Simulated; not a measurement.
**Run report: P, geometry relaxation**

System: P (Fm-3m, 1 atom in the cell).
Method: DFT, PBE, PAW with the program's default frozen-core files, scalar-relativistic, no spin polarisation.

The structure was built on a prototype by a generator; it need not be a known phase. Its volume is 0.42 times that of the source entry. It belongs to a series of runs on one base structure; here: fcc relaxed under pressure, PAW files. Figures and captions count atoms from 1; the log counts them from 0 in places.

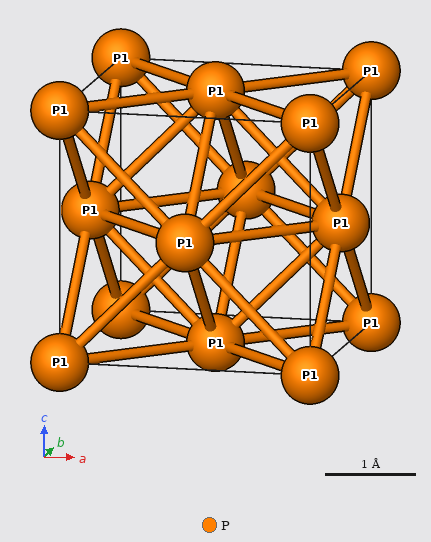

**Figure 1.** The structure as given in the input (ball-and-stick view of the cell 4 times as large as that of the calculation, set on its symmetry axes, seen slightly off an axis; atoms are numbered from 1 in the order of the input). Near neighbours in the crystal (not all of them lie inside the picture): P has 12 P at 2.04 Å.

### Summary

- outcome: converged
- space group (tolerance 0.01 Å): Fm-3m (225)
- electrons treated: 5
- free energy: −749.1158 eV
- Fermi energy: 31.032 eV
- pressure: 449.78 GPa
- final volume: 6.04 Å³
- largest force (length of the vector) at the end: under 0.001 eV/Å
- final cell: a = 2.044 Å, b = 2.044 Å, c = 2.044 Å, α = 60.00°, β = 60.00°, γ = 60.00°
- hardware: 1 thread of Arm Neoverse V2, 24 GiB of memory available, shared host
- wall time: 3 s
- peak memory: 0.27 GiB

### Notes

The cell was relaxed to the target pressure of the input; what is minimised is then the enthalpy E + pV.

### Input file
```yaml
crystal:
  lattice:
    - [0.0, 1.4455212191, 1.4455212191]
    - [1.4455212191, 0.0, 1.4455212191]
    - [1.4455212191, 1.4455212191, 0.0]
  atoms:
    - { symbol: P, position: [0.0, 0.0, 0.0] }
kpoints:
  mp_grid: { grid: [22, 22, 22] }
scf:
  occupations: { method: fermi_dirac, width: 0.08 }
hamiltonian:
  xc: pbe
  pseudopotentials: { kind: paw }
output:
  forces: true
  stress: true
  eigenvalues: true
relax:
  f_tol: 0.005
  max_steps: 40
  cell: { p_target: 450.0, stress_tol: 0.225 }
```

Command:
```bash
dft run input.yaml --threads 1 --pin off --max-ram 3584MiB --backend cpu --events-out ev --progress --plain --runs-dir out
```

### Log
```
Engine: dft, aarch64-unknown-linux-gnu
Pseudopotentials: kind: paw
Pseudopotential: P, paw, valence charge 5, recommended cutoff 420 eV (normal), P.paw
Functional definition: PBE
  parameter kappa = 0.804
  parameter beta = 0.06672455060314922
  exchange = pbe_x(kappa = kappa, mu = beta*pi^2/3)
  correlation = pbe_c(beta = beta)
Crystal: 1 atoms, lattice volume = 6.041 Å³
Basis set: ecut = 420 eV, 113 PW (Γ), exchange–correlation on 30×30×30 points (8 copies of the dense FFT grid, shifted against one another)
Bands: 7, of which v1, the nominal top of the filled ones, is band 3 counted from 1 (2 counted from 0)
Symmetry: 48 space group operations
Space group: Fm-3m (ITA 225), of the structure as read, at distance tolerance 1.8e-5 Å
k-points: 328 of 10648
Non-local potential: P, projectors of the file, l = 0: 2, l = 1: 2, l = 2: 2
PAW form: soft (Blöchl's): semilocal exchange-correlation on the pseudo side does not see the compensation charge
PAW one-centre angular grid: P, 110 points (default); XC on 64 Gauss nodes
Initial density: superposition of atomic densities (neutral atoms: chi_scale 0, normalization atom), corrected by the library's trained network
Initial wavefunctions: pseudopotential atomic-orbital guess
Functional: x = pbe(κ = 0.804, μ = 0.2195149727645171), c = pbe(β = 0.06672455060314922)
SCF iter   1: F=—  HF=-749.120225 eV  |F-HF|=—  |Δ(HF+E_count)|=         —  Δρ=2.79e-2  dr2=1.93e-2  ethr=1.77e-3  ⟨swp⟩=5.5  Hψ=20849  notcnv=0
preconditioner: auto → none  [metal: Δε(μ)=0.005 eV  Ē_g=26.276 eV  σ=0.080 eV  W_gap=0.01  n_scr=0 (ndim 8)  ℏωp=33.8 eV  f_vac=0.000  D(μ)=0.18/eV (n_scr^D=0)]
SCF iter   2: F=—  HF=-749.116503 eV  |F-HF|=—  |Δ(HF+E_count)|=   3.72e-3  Δρ=1.29e-2  dr2=4.05e-3  ethr=3.86e-4  ⟨swp⟩=1.0  Hψ=4923  notcnv=0
SCF iter   3: F=—  HF=-749.115762 eV  |F-HF|=—  |Δ(HF+E_count)|=   7.40e-4  Δρ=2.63e-4  dr2=7.17e-7  ethr=8.09e-5  ⟨swp⟩=1.4  Hψ=2418  notcnv=0  defer=1
SCF iter   4: F=—  HF=-749.115763 eV  |F-HF|=—  |Δ(HF+E_count)|=   8.18e-7  Δρ=3.90e-5  dr2=1.71e-8  ethr=1.43e-8  ⟨swp⟩=2.5  Hψ=3108  notcnv=0  defer=1
iter 5 did not close the SCF: its close was put off for the readings that it lacked (scf_convergence_deferred on its scf_iter line)
SCF iter   5: F=-749.115763 eV  HF=-749.115763 eV  |F-HF|=5.91e-12  |Δ(HF+E_count)|=   1.91e-8  Δρ=2.44e-6  dr2=8.37e-11  ethr=3.41e-10  ⟨swp⟩=1.2  Hψ=2244  notcnv=0  defer=1
SCF iter   6: F=-749.115763 eV  HF=-749.115763 eV  |F-HF|=3.41e-13  |Δ(HF+E_count)|=  2.21e-11  Δρ=1.66e-7  dr2=3.09e-13  ethr=1.67e-12  ⟨swp⟩=2.5  Hψ=8361  notcnv=0
the search or the solves at the SCF's close seem to have found levels that the self-consistency loop had missed (the run counts 1). By its estimate they hold under 1e-12 electrons; where the run keeps them, the occupations were computed again with them
SCF 1 converged in 6 iterations: F = -749.115763 eV  dr2 = 3.09e-13
  greatest PAW one-centre occupation: 0.830 electrons in one spin orbital (limit 2), on the P atom at site 0 (counted from 0), in its partial waves of l = 0
relax step   1: F+E_penalty+E_count = -749.11576314 eV  Δ(F+E_penalty+E_count) = +0.000e0 eV  max|allowed force component| = 0.000e0 eV/Å  Δτ_max = 0.0000 Å  P = +449.782 GPa  Ω = 6.041 Å³  (6 SCF iters, dr2 threshold 1.00e-7 eV, accepted)
Initial density: handed on by an earlier stage of this run
Initial wavefunctions: pseudopotential atomic-orbital guess (no wavefunctions were taken with the density)
iter 1 solved again at ethr=3.37e-9 eV; its pass at ethr=3.10e-3 eV (dr2=1.69e-7 eV) is discarded
SCF iter   1: F=—  HF=-749.115764 eV  |F-HF|=—  |Δ(HF+E_count)|=         —  Δρ=1.48e-7  dr2=6.70e-13  ethr=3.37e-9  ⟨swp⟩=3.1  Hψ=27937  notcnv=0
eigensolver tolerance schedule: the retry pair's looser diagonalisation over-reported the residual by 251697.54 of it (diagonalisation noise at 0.38 of the residual, at the tolerance the schedule requests for it); recorded, not acted on — ethr = c·dr2/N_el stays at c = 1.0e-1
preconditioner: auto → none  [metal: Δε(μ)=0.030 eV  Ē_g=26.314 eV  σ=0.080 eV  W_gap=0.09  n_scr=0 (ndim 8)  ℏωp=33.8 eV  f_vac=0.000  D(μ)=0.19/eV (n_scr^D=0)]
SCF iter   2: F=-749.115763 eV  HF=-749.115763 eV  |F-HF|=3.41e-13  |Δ(HF+E_count)|=   4.39e-7  Δρ=1.62e-7  dr2=3.60e-13  ethr=1.00e-12  ⟨swp⟩=5.6  Hψ=10402  notcnv=0
SCF 2 converged in 2 iterations: F = -749.115763 eV  dr2 = 3.60e-13
relax step   2: F+E_penalty+E_count = -749.11576314 eV  Δ(F+E_penalty+E_count) = +1.216e-11 eV  max|allowed force component| = 0.000e0 eV/Å  Δτ_max = 0.0000 Å  P = +449.782 GPa  Ω = 6.041 Å³  stress off target by 2.18e-1 GPa  SCF on the basis re-selected at this cell (its energy is not comparable with the rows above)  (2 SCF iters)
basis re-selected at this cell: Δ(F+E_penalty+E_count) = +1.216e-11 eV, ΔP = +0.000 GPa vs the last step (what re-selecting the basis moved, of the pressure what is left beyond the Pulay correction that the steps carried, after the strain that the cell walked since its last selection, with what the two solves' SCF thresholds leave and, on support functions, any second-order correction that the steps lacked; it is no measure of the basis error at this ecutwfc). This SCF's stress stands 2.18e-1 GPa from its target on what of the cell is left free (relax.cell.stress_tol is 2.25e-1 GPa) and its largest allowed force component is 0.00e0 eV/Å (relax.f_tol is 5.00e-3 eV/Å): within both
SCF converged after 2 iterations
Free energy (F): -749.115763 eV
Harris-Foulkes:  -749.115763 eV  (|F-HF|=3.41e-13)
Internal energy: -749.111507 eV  (E = F + TS)
E sigma→0 (E₀):  -749.113635 eV
Entropy (-TS):   -0.004256 eV (-4.256 meV/atom)
Fermi energy:    31.031561 eV
--- Per-component energies (eV) ---
  E_band       = 95.867999
  E_kinetic    = 108.472509
  E_local      = 36.054954  (includes V_loc(G=0)·N_el)
  E_nonlocal   = 35.011408
  E_hartree    = 0.557458
  E_xc         = -73.636080
  E_vxc        = -76.704169  (∫ρ·V_xc dr)
  E_paw        = -570.119412  (= ΣΔE_a)
  E_vpaw       = -8.081624  (= ΣTr[D̂ρ^β])
  E_aug_tail   = 0.000005  (compensation charges beyond the density's cutoff)
  E_ewald      = -285.452349
  E_smearing   = -0.004256  (= −TS)
  E_closure    = 0.000000  (closes the sum)
  Σ components = -749.115763   (vs F -749.115763, Δ=0.00e0)
--- Forces (eV/Å), atoms counted from 1 ---
  atom   1  P      0.00000000     0.00000000     0.00000000
  max |Σ_I F_I| component: 3.08e-32 eV/Å
--- Stress (GPa, compression-positive) ---
      449.781524      -0.000000       0.000000
       -0.000000     449.781524       0.000000
        0.000000      -0.000000     449.781524
  P = ⅓ Tr σ = 449.7815 GPa (4497.815 kbar)
--- Band table (eV; the first three rows and the last of 328) ---
  k-point 0: bands = ["1.8229", "44.0583", "44.0583", "44.0583", "50.3955", "50.3955", "50.3955"]
  k-point 1: bands = ["1.9268", "42.6046", "43.9154", "43.9154", "50.6968", "50.6968", "50.8336"]
  k-point 2: bands = ["2.2382", "39.7154", "43.5585", "43.5585", "50.9884", "51.5242", "51.5242"]
  k-point 327: bands = ["19.6071", "20.9885", "21.8965", "27.4488", "49.0881", "53.1032", "53.2736"]
--- Relaxed structure (1 steps of the walk, 1 accepted, 1 SCFs on fresh bases) ---
  F+E_penalty+E_count = -749.11576314 eV   max|allowed force component| = 0.000e0 eV/Å   (the final SCF, on the basis selected at the relaxed cell)
  cell:  # Å, volume = 6.0409 Å³
    - [0.0, 1.4455212191, 1.4455212191]
    - [1.4455212191, 0.0, 1.4455212191]
    - [1.4455212191, 1.4455212191, 0.0]
  atoms:
    - { symbol: P, position: [0.0, 0.0, 0.0] }
```

### Trajectory as extended XYZ (Å, eV, eV/Å), 2 frames, from step=1 to step=2
```
1
Lattice="0.0000 1.4455 1.4455 1.4455 0.0000 1.4455 1.4455 1.4455 0.0000" Properties=species:S:1:pos:R:3:forces:R:3 step=1 energy=-749.11576 pressure_GPa=449.78
P     0.0000    0.0000    0.0000    0.0000   0.0000   0.0000
1
Lattice="0.0000 1.4455 1.4455 1.4455 0.0000 1.4455 1.4455 1.4455 0.0000" Properties=species:S:1:pos:R:3:forces:R:3 step=2 energy=-749.11576 pressure_GPa=449.78
P     0.0000    0.0000    0.0000    0.0000   0.0000   0.0000
```
